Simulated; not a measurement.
**Run report: Cu2Ni3, band-structure calculation**

The run: band-structure calculation of Cu2Ni3 (R-3m, 5 atoms in the cell). Method and program: DFT PBE, scalar-relativistic, plane waves, PAW, spin-polarised.

The structure was made by a generator, so it may or may not be a known phase. Figures and captions count atoms from 1; the log counts them from 0 in places.

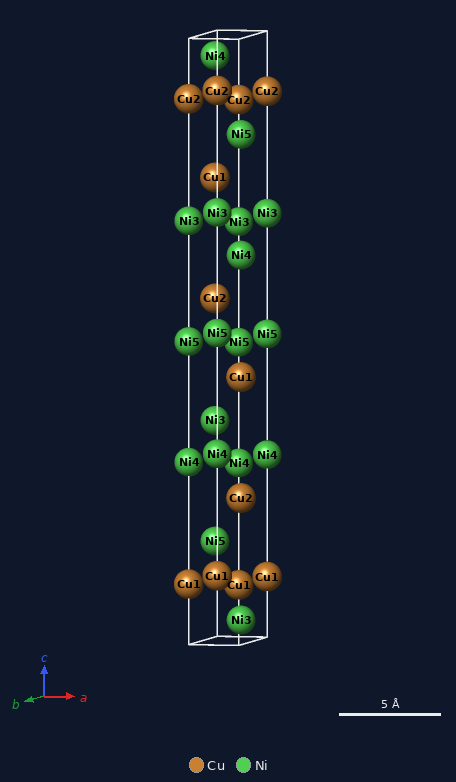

*The structure as given in the input (spheres-only view of the cell 3 times as large as that of the calculation, set on its symmetry axes, seen at an oblique angle; atoms are numbered from 1 in the order of the input). An atom can appear more than once, as a periodic image.*

Input file:
```yaml
crystal:
  lattice:
    - [1.2544400745, 0.7242513147, 10.3139612]
    - [-1.2544400745, 0.7242513147, 10.3139612]
    - [0.0, -1.4485026294, 10.3139612]
  atoms:
    - { symbol: Cu, position: [0.099752, 0.099752, 0.099752] }
    - { symbol: Cu, position: [0.900248, 0.900248, 0.900248] }
    - { symbol: Ni, position: [0.699066, 0.699066, 0.699066], spin: 0.56 }
    - { symbol: Ni, position: [0.300934, 0.300934, 0.300934], spin: 0.56 }
    - { symbol: Ni, position: [0.5, 0.5, 0.5], spin: 0.26 }
basis:
  ecutwfc: 420
kpoints:
  mp_grid: { grid: [18, 18, 18] }
  band_path:
    path:
      - [[0.0, 0.0, 0.0], [0.5, 0.5, 0.5], [0.83004606, 0.16995394, 0.5]]
      - [[0.5, -0.16995394, 0.16995394], [0.5, 0.0, 0.0], [0.0, 0.0, 0.0], [0.33497697, -0.33497697, 0.0]]
      - [[0.66502303, 0.0, 0.33497697], [0.5, 0.0, 0.5], [0.0, 0.0, 0.0]]
    npoints: 14
hamiltonian:
  xc: pbe
scf:
  occupations: { method: gaussian, width: 0.1 }
  n_extra_bands: 12
output:
  forces: true
  stress: true
  eigenvalues: true
  populations: true
  dos: { projected: true, de: 0.02, nscf_kmesh: { grid: [22, 22, 22] } }
  bader: true
  write_density: true
  write_potential: true
  elf: true
  volumetric_format: npy
magnetization:
  spin_polarized: true
checkpoint:
  read: start.run
  write: ck
  compress: false
  write_wavefunctions: false
  write_every: 100000
```

Machine: 4 threads of Arm Neoverse V1, 24 GiB of memory available, shared host.

Launch command:
```bash
dft run input.yaml --threads 4 --pin off --max-ram 8192MiB --backend cpu --events-out ev --progress --plain --runs-dir out
```

What the program printed:
```
Warning: checkpoint.read: spin seed differs: saved 8ccf870d3192…, current 7acc191b313e…; the loaded state replaces the seed-built initial guess (but the starting_ns of a DFT+U solve that opens without the state's occupation matrices), so the run may converge into the producing seed's basin, or, where the symmetry group that follows from this deck's starting moments and starting_ns does not hold the saved magnetisation, lose that magnetisation at its first build. Where atoms have moved since the state was saved, this difference can also decide whether moments are moved with them. A self-consistent run of this deck without the state starts from its starting moments and, under a DFT+U term, its starting_ns
Warning: checkpoint.read: basis.fft_grid_basis: the saved state records [[1, 0, -1], [0, 1, -1], [0, 0, 1]]; without it this run's FFT boxes would lie on [[1, -1, 0], [0, 1, 0], [0, -1, 1]]; this run lays them on the saved basis, on which the saved density and orbitals are stored
scf.n_extra_bands = 12 over 46 filled bands (N_el = 92.0): the run solves 58 bands
Engine: dft, aarch64-unknown-linux-gnu
Pseudopotentials: kind: paw
Pseudopotential: Cu, paw, valence charge 19, recommended cutoff 420 eV (normal), Cu.paw
Pseudopotential: Ni, paw, valence charge 18, recommended cutoff 420 eV (normal), Ni.paw
Functional definition: PBE
  parameter kappa = 0.804
  parameter beta = 0.06672455060314922
  exchange = pbe_x(kappa = kappa, mu = beta*pi^2/3)
  correlation = pbe_c(beta = beta)
Crystal: 5 atoms, lattice volume = 56.223 Å³
Basis set: ecut = 420 eV, 1109 PW (Γ), FFT grids on a1−a3, a2−a3, a3, exchange–correlation on 36×36×144 points (8 copies of the dense FFT grid, shifted against one another)
Bands: 58, of which v1, the nominal top of the filled ones, is band 46 counted from 1 (45 counted from 0)
Symmetry: 12 space group operations
Space group: R-3m (ITA 166), of the structure as read, at distance tolerance 3.8e-5 Å
Magnetic group: BNS 166.97 (UNI 1327), of the structure as read, at distance tolerance 3.8e-5 Å
k-points: 580 of 5832
Non-local potential: Cu, projectors of the file, l = 0: 3, l = 1: 2, l = 2: 3, l = 3: 1
Non-local potential: Ni, projectors of the file, l = 0: 3, l = 1: 2, l = 2: 3, l = 3: 1
PAW form: soft (Blöchl's): semilocal exchange-correlation on the pseudo side does not see the compensation charge
PAW one-centre angular grid: Cu, 590 points (default); XC on 64 Gauss nodes
PAW one-centre angular grid: Ni, 590 points (default); XC on 64 Gauss nodes
Initial density: read from a saved state, or passed on in memory by an earlier SCF of this step, an earlier step, the calling program or the single point that the run made first
Stability of the state it starts from, as read at its close in the collinear treatment: not read negative (Ritz values of 1 − χ₀K, real part plus size of imaginary part, from 0.46 to 3.6, by its mixing steps under the symmetry group of the SCF that read it); its run was given moments
Starting moments: Σ|m| = 1.38 μB on 3 of 5 sites; this step starts from the density that it was given
Initial wavefunctions: pseudopotential atomic-orbital guess
Functional: x = pbe(κ = 0.804, μ = 0.2195149727645171), c = pbe(β = 0.06672455060314922)
iter 1 solved again at ethr=7.03e-9 eV; its pass at ethr=3.10e-3 eV (dr2=6.47e-6 eV) is discarded
SCF iter   1: F=—  HF=-30769.428309 eV  |F-HF|=—  |Δ(HF+E_count)|=         —  Δρ=3.70e-7 (↑3.23e-7 ↓3.70e-7)  dr2=1.64e-10  dr2_m=1.38e-12  M=1.171 μB ∫|m|=1.401 μB  β_m=0.30  ethr=7.03e-9  ⟨swp⟩=4.0  Hψ=414880  notcnv=0
preconditioner: auto → Kerker (q_TF=auto, 2.962 Å⁻¹)  [metal: Δε(μ)=0.000 eV  Ē_g=10.635 eV  σ=0.100 eV  W_gap=0.00  n_scr=20 (ndim 8)  ℏωp=35.7 eV  f_vac=0.000  D(μ)=6.20/eV (n_scr^D=80)]
spin=Collinear: Kerker preconditioning applied to the charge; magnetization (m = ρ↑ − ρ↓) channel mixes plain (no charge-response kernel on spin).
SCF iter   2: F=-30769.428309 eV  HF=-30769.428309 eV  |F-HF|=2.33e-10  |Δ(HF+E_count)|=   3.27e-9  Δρ=4.10e-7 (↑3.44e-7 ↓4.10e-7)  dr2=2.18e-10  dr2_m=7.35e-13  M=1.171 μB ∫|m|=1.401 μB  ethr=1.00e-12  ⟨swp⟩=10.7  Hψ=422348  notcnv=0
SCF 1 converged in 2 iterations: F = -30769.428309 eV  dr2 = 2.18e-10
  greatest PAW one-centre occupation: 1.001 electrons in one spin orbital (limit 2), on the Ni atom at site 3 (counted from 0), in its partial waves of l = 1
NSCF: frozen V_eff on 101 k-points
NSCF: frozen V_eff on 1024 k-points
SCF converged after 2 iterations
Magnetization: 1.1708 μB (46.5854 up, 45.4146 down)
Absolute magnetization: 1.4086 μB (∫|ρ↑−ρ↓|, with the PAW one-centre terms)
Spin contamination: 0.0267 ħ² per cell (⟨S²⟩ above its minimum at these occupations)
Per-site moments (μB) at R_I (Å): [(-0.00023906782250907266, 1.0349130614661939), (-0.00023906782250954445, 1.0349130614661939), (0.512527323495936, 1.0203148935863884), (0.5125273234959359, 1.0203148935863884), (0.2339223366044294, 1.0349130614661939)]
Free energy (F): -30769.428309 eV
Harris-Foulkes:  -30769.428309 eV  (|F-HF|=2.33e-10)
Internal energy: -30769.397305 eV  (E = F + TS)
E sigma→0 (E₀):  -30769.412807 eV
Entropy (-TS):   -0.031004 eV (-6.201 meV/atom)
Fermi energy:    17.424403 eV
--- Per-component energies (eV) ---
  E_band       = -1567.959706
  E_kinetic    = 1447.269303
  E_local      = -18414.530908  (includes V_loc(G=0)·N_el)
  E_nonlocal   = 2688.105277
  E_hartree    = 7875.989030
  E_xc         = -433.413755
  E_vxc        = -559.059742  (∫ρ·V_xc dr)
  E_paw        = -8216.182695  (= ΣΔE_a)
  E_vpaw       = -2481.725058  (= ΣTr[D̂ρ^β])
  E_aug_tail   = 0.001722  (compensation charges beyond the density's cutoff)
  E_ewald      = -15716.635278
  E_smearing   = -0.031004  (= −TS)
  E_closure    = -0.000000  (closes the sum)
  Σ components = -30769.428309   (vs F -30769.428309, Δ=0.00e0)
--- Forces (eV/Å), atoms counted from 1 ---
  atom   1  Cu    -0.00000000    -0.00000000    -0.00123086
  atom   2  Cu    -0.00000000     0.00000000     0.00123086
  atom   3  Ni     0.00000000     0.00000000     0.00307174
  atom   4  Ni     0.00000000    -0.00000000    -0.00307174
  atom   5  Ni     0.00000000     0.00000000     0.00000000
  max |Σ_I F_I| component: 1.45e-18 eV/Å
--- Stress (GPa, compression-positive) ---
       -0.017922      -0.000000       0.000000
        0.000000      -0.017922      -0.000000
        0.000000      -0.000000      -0.009995
  P = ⅓ Tr σ = -0.0153 GPa (-0.153 kbar)
--- Band table (eV; the first three rows and the last of 1160) ---
  k-point 0 ↑: bands = ["-95.0227", "-95.0227", "-85.9212", "-85.9031", "-85.5451", "-52.3961", "-52.3957", "-52.3355", "-52.3355", "-52.3355", "-52.3355", "-46.2723", "-46.2723", "-46.2633", "-46.2547", "-46.2547", "-46.1482", "-45.9374", "-45.9374", "-45.7781", "8.3361", "9.6269", "9.9451", "12.3895", "12.4579", "14.4489", "14.6305", "14.6305", "14.6703", "14.6703", "14.9347", "15.1177", "15.1177", "15.1496", "15.2335", "15.2335", "15.5191", "15.5191", "15.6057", "15.6057", "15.6960", "15.9020", "15.9627", "15.9627", "16.4092", "16.4092", "16.8609", "16.8609", "16.9693", "16.9693", "24.3780", "24.6585", "33.3858", "33.5675", "39.5877", "39.6542", "40.7231", "41.1715"]
  k-point 1 ↑: bands = ["-95.0223", "-95.0223", "-85.9205", "-85.9026", "-85.5445", "-52.3957", "-52.3954", "-52.3385", "-52.3385", "-52.3362", "-52.3362", "-46.2771", "-46.2737", "-46.2665", "-46.2557", "-46.2548", "-46.1481", "-45.9420", "-45.9385", "-45.7775", "8.4416", "9.7176", "10.0504", "12.4563", "12.5366", "14.4348", "14.6062", "14.6229", "14.6672", "14.7079", "14.9390", "15.0245", "15.0388", "15.1329", "15.2583", "15.3032", "15.3894", "15.5225", "15.5426", "15.6128", "15.6497", "15.8418", "15.9864", "16.0353", "16.4035", "16.4415", "16.8509", "16.9754", "17.0942", "17.1391", "24.3908", "24.7714", "33.3493", "33.7636", "38.2696", "39.0164", "39.1146", "39.7669"]
  k-point 2 ↑: bands = ["-95.0213", "-95.0213", "-85.9184", "-85.9012", "-85.5427", "-52.3946", "-52.3943", "-52.3474", "-52.3474", "-52.3385", "-52.3384", "-46.2908", "-46.2786", "-46.2775", "-46.2584", "-46.2519", "-46.1482", "-45.9554", "-45.9418", "-45.7758", "8.7547", "9.9869", "10.3569", "12.6538", "12.7512", "14.3834", "14.5037", "14.5462", "14.7611", "14.7733", "14.8154", "14.8171", "14.9609", "15.1692", "15.2161", "15.2998", "15.3306", "15.3574", "15.5879", "15.5903", "15.6853", "15.8661", "16.0330", "16.0635", "16.3878", "16.5164", "16.8309", "16.9852", "17.5559", "17.6128", "24.4706", "25.0780", "33.4031", "34.1589", "35.6637", "36.3885", "37.4256", "38.2321"]
  k-point 579 ↓: bands = ["-95.0117", "-95.0117", "-85.2844", "-85.2658", "-85.2543", "-52.3794", "-52.3790", "-52.3281", "-52.3281", "-52.3281", "-52.3281", "-45.7083", "-45.6181", "-45.6181", "-45.6115", "-45.6115", "-45.6000", "-45.6000", "-45.5903", "-45.5787", "8.6512", "8.7164", "11.1355", "11.4769", "12.7715", "14.4196", "14.6398", "14.6398", "14.6760", "14.6760", "14.9337", "15.3031", "15.3031", "15.4204", "15.4204", "15.4564", "15.7216", "15.9035", "15.9035", "16.1112", "16.1112", "16.1785", "16.1785", "16.8418", "16.8616", "16.8616", "17.1254", "17.1254", "17.3960", "17.3960", "22.5745", "28.4195", "28.9818", "38.3864", "38.5896", "39.2611", "40.2491", "40.3825"]
--- Löwdin populations: 5 sites ---
  site symbol       q [e]    m [muB]
     0     Cu     18.7643     0.0039
     1     Cu     18.7643     0.0039
     2     Ni     17.8069     0.5044
     3     Ni     17.8069     0.5044
     4     Ni     17.8633     0.2260
  spilling = 0.010807 (of n_electrons = 92.000000)
--- Bader charges: 5 sites ---
  site symbol  charge [e]  shift [e]    m [muB]
     0     Cu      0.0365     0.0002    -0.0118
     1     Cu      0.0365     0.0002    -0.0118
     2     Ni     -0.0136     0.0001     0.4862
     3     Ni     -0.0136     0.0001     0.4862
     4     Ni     -0.0458     0.0003     0.2221
  estimated error of the sums over rays = 1.3e-4 e
```

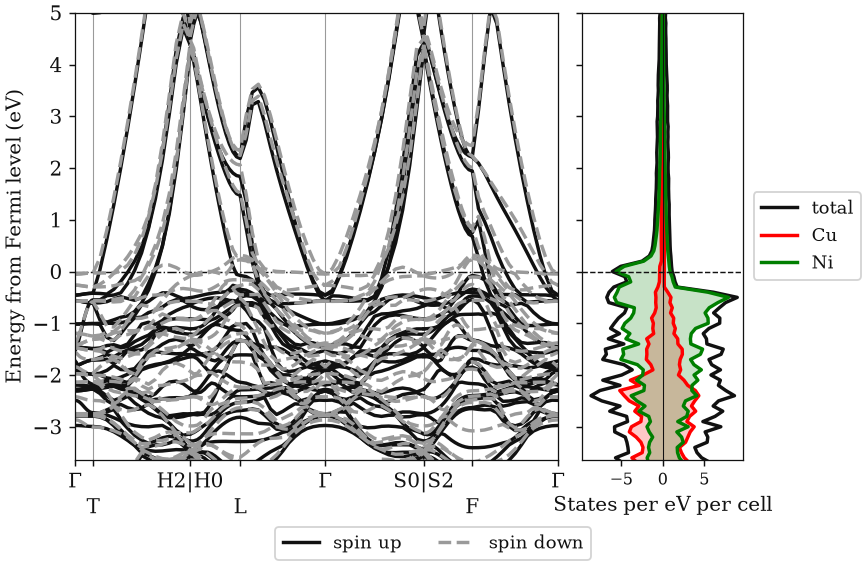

*Band structure along Γ–T–H2|H0–L–Γ–S0|S2–F–Γ and density of states (projected on Löwdin-orthogonalised atomic shells), with energies from the Fermi level.*

Bands cross the Fermi level: a metal at this level of theory.

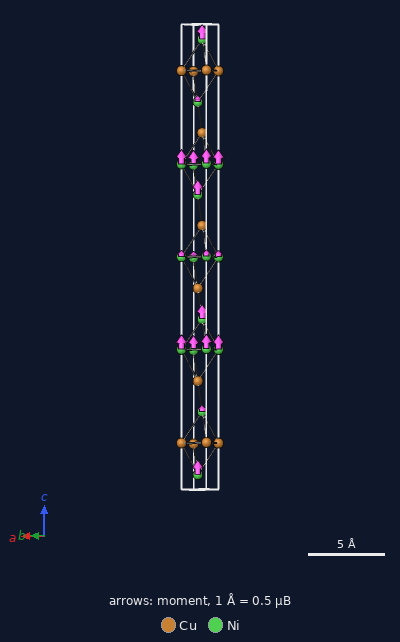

*Magnetic moments of the sites as pink arrows (ball-and-stick view of the cell 3 times as large as that of the calculation, set on its symmetry axes, seen at an oblique angle); small moments hardly show. The run is collinear, so the axis drawn is arbitrary.*

Site moments: Ni3, Ni4 (0.51 μB); Ni5 (0.23 μB). They are counted near the atoms and needn't add up to the moment of the cell. Atoms are counted from 1 in the order of the input.

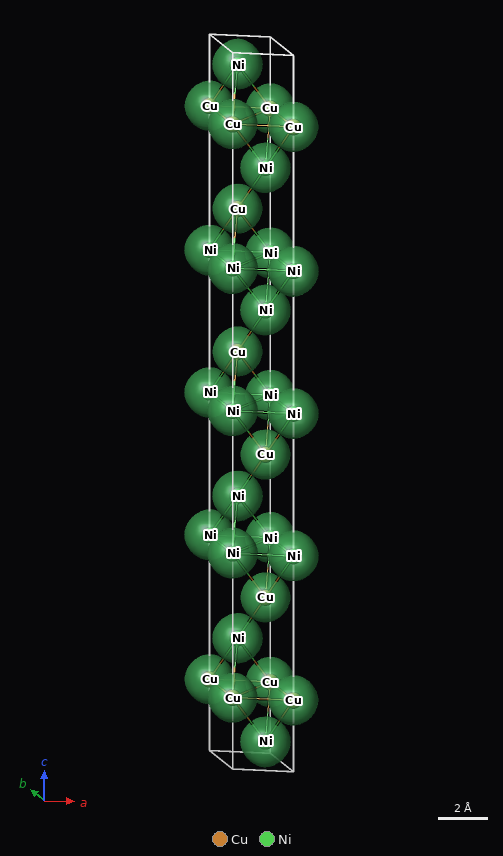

*Isosurface of the valence charge density (pseudo) at 0.4 e/Å³ (green), seen at an oblique angle. Sticks mark near contacts. The outline is the cell set on symmetry axes.*

At this value the density breaks into separate islands; it holds about 90 % of the electrons treated as valence (semicore included). It is pinched off along the Ni–Ni (2.47 Å), Cu–Cu (2.51 Å) and Cu–Ni (2.53 Å) contacts. On the grid the lowest density along these lines, outside the cores, is 0.32 e/Å³ (Ni–Ni, 2.47 Å), 0.29 e/Å³ (Cu–Cu, 2.51 Å) and 0.29 e/Å³ (Cu–Ni, 2.53 Å). In a PAW calculation such maps are meaningful between the atoms, not at the nuclei.

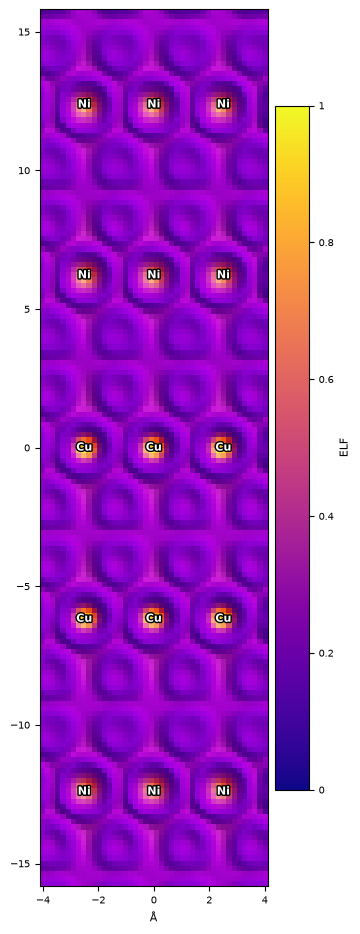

*ELF on the (100) plane of the conventional cell.*

Cu–Cu (2.51 Å): the ELF is about 0.20 at the midpoint (no localised pair between them). The strong features right at Cu and Ni lie inside the PAW spheres (semicore, d or f shells) and say nothing about bonding.

Key numbers:

| quantity | value |
| --- | --- |
| outcome | converged |
| space group (tolerance 0.01 Å) | R-3m (166) |
| electrons treated | 92 |
| free energy | −30769.4283 eV |
| Fermi energy | 17.424 eV |
| gap on the k-point mesh | none (metallic) |
| net moment of the cell | 1.17 μB |
| integrated absolute moment | 1.41 μB |
| pressure | −0.02 GPa |
| largest force (length of the vector) | 0.003 eV/Å |
| wall time | 2.9 min (CPU time 12 min) |
| peak memory | 2.7 GiB |

Notes:

The program warns: no lower state was ruled out.
